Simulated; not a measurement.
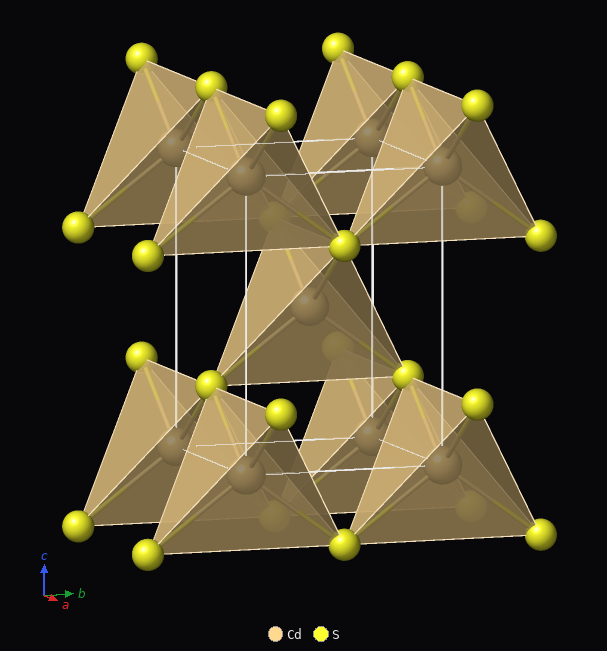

Shown here is a polyhedral view of the crystal, taken slightly off an axis. Thin lines show the conventional unit cell, with boundary atoms drawn in all their periodic places. Some atoms of the next cells are drawn as well.

CdS, space group I-4m2 (No. 119), a = 4.115 Å, b = 4.115 Å, c = 5.963 Å, α = 90.00°, β = 90.00°, γ = 90.00°. The starting point was a structure type filled with these elements by a generator (whether the compound takes this form wasn't checked). The cell was then strained or its atoms displaced on purpose. It went into a calculation with the program.

This one geometry was computed with an electronic-structure code (DFT, plane waves, PAW) at three levels of theory: PBE, HSE06 and r2SCAN. It was relaxed with r2SCAN and then strained.

> How does the band gap change with the level of theory?

PBE: a gap of 1.08 eV, direct; r2SCAN: a gap of 1.53 eV, direct; HSE06: a gap of 2.09 eV, direct.

> Collect the results in a table.

| level | cutoff (eV) | k-mesh of the run's cell | gap (eV) | pressure (GPa) |
| --- | --- | --- | --- | --- |
| PBE | 420 | 8×8×8 | 1.08 | 1.7 |
| HSE06 | 420 | 6×6×6 | 2.09 | 0.6 |
| r2SCAN | 500 | 8×8×8 | 1.53 | 0.3 |

Gaps are taken on the k-mesh or band path of each run.

Wall-clock times with 2 atoms in the input: PBE single point, 4.1 s; r2SCAN single point, 8.3 s; HSE06 single point, 1.9 min. They ran on 4 threads of Intel Xeon at 2.5 GHz (Skylake/Cascade Lake). This isn't a like-for-like benchmark. The hosts were shared, and the program was a development build.
